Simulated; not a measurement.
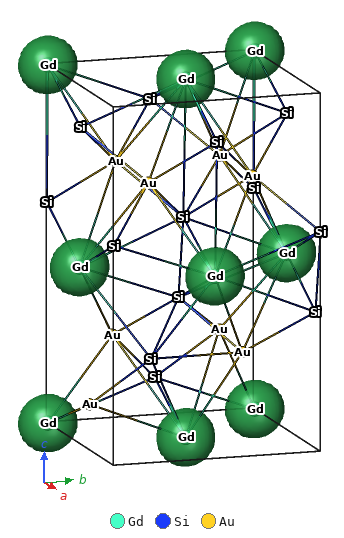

The picture shows: GdSi2Au2 (cell with a defect). Isosurfaces of the spin density at +0.4 (green) and −0.4 e/Å³ (red), seen slightly off an axis. Sticks mark near contacts.

Spin-polarised.

Computed with DFT PBE, scalar-relativistic, plane waves, PAW.

In a PAW calculation such maps are meaningful between the atoms, not at the nuclei.

Question: Where is the spin, and how is it ordered?

Answer: The spin density sits on Gd: +6.9 μB (×4) in one cell of 20 atoms: parallel moments (a ferromagnetic arrangement) in this solution. The cell of the calculation (20 atoms) carries 27.5 μB of net spin moment. Only one sign reaches the isovalue.

The PBE relaxation behind this (20 atoms in its input) took 8.4 min on 8 threads of Arm Neoverse V2, with a peak memory of 3.3 GiB. The host was shared, and the program was a development build.
